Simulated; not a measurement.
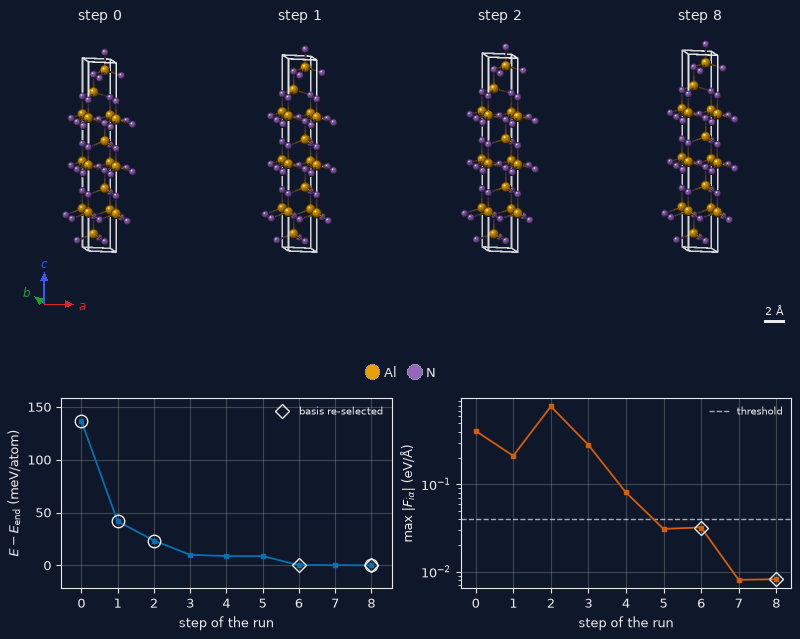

Frames of a relaxation of a crystal of AlN (a generated structure, set up in P3m1) (coarse preliminary run), marked on the history of the run. Style: ball-and-stick. Shown: the cell of the calculation, slightly off an axis.

These are results of DFT PBE, scalar-relativistic, plane waves, PAW, not measurements.

Input
```yaml
crystal:
  lattice:
    - [2.96996018, 0.0, 0.0]
    - [-1.48498009, 2.57206096, 0.0]
    - [0.0, 0.0, 19.43725176]
  atoms:
    - { symbol: Al, position: [0.33333333, 0.66666667, 0.82798256] }
    - { symbol: Al, position: [0.0, 0.0, 0.70339106] }
    - { symbol: Al, position: [0.66666667, 0.33333333, 0.32794876] }
    - { symbol: Al, position: [0.66666667, 0.33333333, 0.57839568] }
    - { symbol: Al, position: [0.0, 0.0, 0.45315011] }
    - { symbol: Al, position: [0.33333333, 0.66666667, 0.07841434] }
    - { symbol: Al, position: [0.0, 0.0, 0.20309894] }
    - { symbol: Al, position: [0.66666667, 0.33333333, 0.95310946] }
    - { symbol: "N", position: [0.66666667, 0.33333333, 0.04689054] }
    - { symbol: "N", position: [0.66666667, 0.33333333, 0.67205124] }
    - { symbol: "N", position: [0.33333333, 0.66666667, 0.92158566] }
    - { symbol: "N", position: [0.0, 0.0, 0.29660894] }
    - { symbol: "N", position: [0.0, 0.0, 0.79690106] }
    - { symbol: "N", position: [0.0, 0.0, 0.54684989] }
    - { symbol: "N", position: [0.33333333, 0.66666667, 0.17201744] }
    - { symbol: "N", position: [0.66666667, 0.33333333, 0.42160432] }
basis:
  ecutwfc: 420
kpoints:
  mp_grid: { grid: [6, 6, 1] }
hamiltonian:
  xc: pbe
scf:
  occupations: { method: gaussian, width: 0.1 }
  lower_state_search: "off"
output:
  forces: true
  stress: true
  eigenvalues: true
relax:
  adjacent_minimum: "off"
  f_tol: 0.04
  max_steps: 70
  cell: { stress_tol: 0.4 }
```

Command:
```bash
dft run input.yaml --threads 1 --pin off --max-ram 2560MiB --backend cpu --events-out ev --progress --plain --runs-dir out
```

> What happens along the run?

The largest move relative to the cell is that of Al2, 0.028 Å along −c. Largest moves by element: Al 0.028 Å, N 0.023 Å. Cell: a = b 2.970 → 3.120 Å (+5.1 %), c 19.437 → 20.224 Å (+4.0 %). Volume +14.8 %. Among the contacts that change: Al1–N11 1.819 → 1.915 Å, Al1–N13 1.818 → 1.906 Å, Al2–N10 1.820 → 1.903 Å. The space group stays P3m1 (No. 156). After 6 accepted moves (8 points after the start) the energy has fallen by 137 meV per atom. The largest force component goes from 0.41 to 0.0082 eV/Å. The pressure goes from 35.11 to 0.06 GPa. The SCF was repeated twice at an unchanged geometry on a basis and grid sized afresh for the cell, which shifted the energy by 8.5 meV per atom at most. Energy changes below include the shifts from bases selected anew. From step 0 to 1: Al2 moves most (0.02 Å), volume +6.5 %, energy −95.1 meV per atom. From step 1 to 2: Al2 moves most (0.06 Å), volume +8.5 %, energy −18.3 meV per atom. From step 2 to 8: Al2 moves most (0.04 Å), volume −0.6 %, energy −23.5 meV per atom.

```json
{"step": "0", "E − E(0), meV/atom": "0.00", "largest force component, eV/Å": "0.4093", "pressure, GPa": "35.11", "volume, Å³/atom": "9.280", "note": ""}
{"step": "1", "E − E(0), meV/atom": "-95.05", "largest force component, eV/Å": "0.2124", "pressure, GPa": "16.50", "volume, Å³/atom": "9.883", "note": ""}
{"step": "2", "E − E(0), meV/atom": "-113.34", "largest force component, eV/Å": "0.7813", "pressure, GPa": "-2.66", "volume, Å³/atom": "10.722", "note": ""}
{"step": "3", "E − E(0), meV/atom": "-126.83", "largest force component, eV/Å": "0.2832", "pressure, GPa": "0.45", "volume, Å³/atom": "10.578", "note": ""}
{"step": "4", "E − E(0), meV/atom": "-128.00", "largest force component, eV/Å": "0.0808", "pressure, GPa": "0.80", "volume, Å³/atom": "10.557", "note": ""}
{"step": "5", "E − E(0), meV/atom": "-128.08", "largest force component, eV/Å": "0.0310", "pressure, GPa": "0.05", "volume, Å³/atom": "10.595", "note": ""}
{"step": "6", "E − E(0), meV/atom": "-136.55", "largest force component, eV/Å": "0.0321", "pressure, GPa": "1.22", "volume, Å³/atom": "10.595", "note": "same geometry, new basis"}
{"step": "7", "E − E(0), meV/atom": "-136.61", "largest force component, eV/Å": "0.0081", "pressure, GPa": "0.05", "volume, Å³/atom": "10.657", "note": ""}
{"step": "8", "E − E(0), meV/atom": "-136.82", "largest force component, eV/Å": "0.0082", "pressure, GPa": "0.06", "volume, Å³/atom": "10.657", "note": "same geometry, new basis"}
```

Timing: the PBE cell relaxation behind this (16 atoms in its input) took 55 s on one thread of Arm Neoverse V1, with a peak memory of 0.38 GiB. The host was shared, and the program was a development build.
